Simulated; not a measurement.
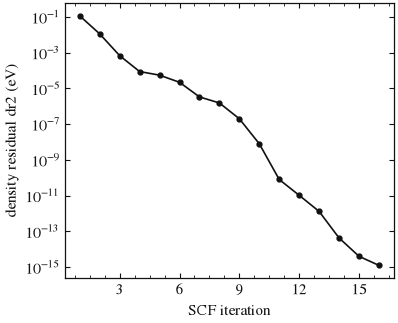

The plot shows the SCF iterations of a calculation: density residual dr2. The starting density is a sum of atomic densities corrected by a trained network.

YbZn₃ (4 atoms in the cell), run with an electronic-structure code.

```
crystal:
  lattice:
    - [4.2814925837, 0.0, 0.0]
    - [0.0, 4.2814925837, 0.0]
    - [0.0, 0.0, 4.2814925837]
  atoms:
    - { symbol: Yb, position: [0.0, 0.0, 0.0] }
    - { symbol: Zn, position: [0.0, 0.5, 0.5] }
    - { symbol: Zn, position: [0.5, 0.5, 0.0] }
    - { symbol: Zn, position: [0.5, 0.0, 0.5] }
basis:
  ecutwfc: 420
  ecutrho_ratio: 4
kpoints:
  mp_grid: { grid: [8, 8, 8] }
hamiltonian:
  xc: pbe
scf:
  occupations: { method: gaussian, width: 0.05 }
  convergence: { dr2_threshold: 1.0e-14 }
  max_iter: 50
output:
  forces: true
  stress: true
```

Run as:
```bash
dft run input.yaml --threads 2 --pin off --max-ram 2662MiB --backend cpu --events-out ev --progress --plain --runs-dir out
```

How did this run end?

The run converged; it took 16 iterations. The residual falls at every step.

Read the residual at the first and at the last step drawn.

It starts near 0.1 and ends near 10⁻¹⁵ eV.

Is anything amiss with this input?

The input holds an odd setting (a threshold meant to be out of reach), but it does no harm here: the energy lies within 1 meV per atom of a run with usual settings.

Run times: of two timed runs behind this (inputs of 4 atoms), the shorter needed 4.4 s of wall time and the longer 22 s, on 2 threads of Arm Neoverse V2. Of these: PBE single point, 22 s. The hosts were shared, and the program was a development build.
